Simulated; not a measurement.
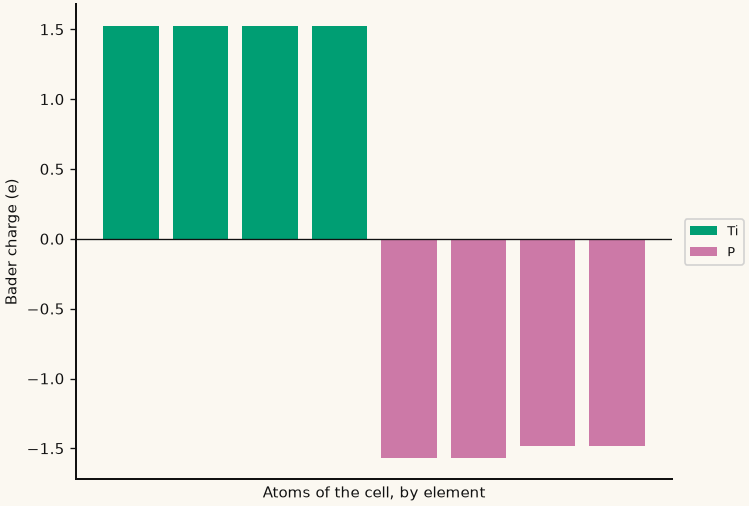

Bader charges of the atoms (positive: electrons lost).

Calculation on TiP, space group P6_3/mmc (No. 194), 8 atoms in the cell, a structure borrowed from another compound; a = 3.53 Å, b = 3.53 Å, c = 11.89 Å, α = 90.00°, β = 90.00°, γ = 60.00°.

DFT with r2SCAN, PAW plane waves, no spin polarisation, 11×11×3 k mesh, 500 eV cutoff.

Question: Which way does charge flow, and how much?

Answer: The Bader charges are Ti +1.53 e and P from −1.57 to −1.48 e. Electrons move from Ti to P, 6.1 e a cell.

The structure was built from a prototype or by substitution, so it need not be a known phase. The atoms aren't at rest in this cell (largest force 1.2 eV/Å), so the relaxed material can differ.

The run behind this (8 atoms in its input) took 3.4 min of wall time on one thread (processor not recorded). The program was a development build.
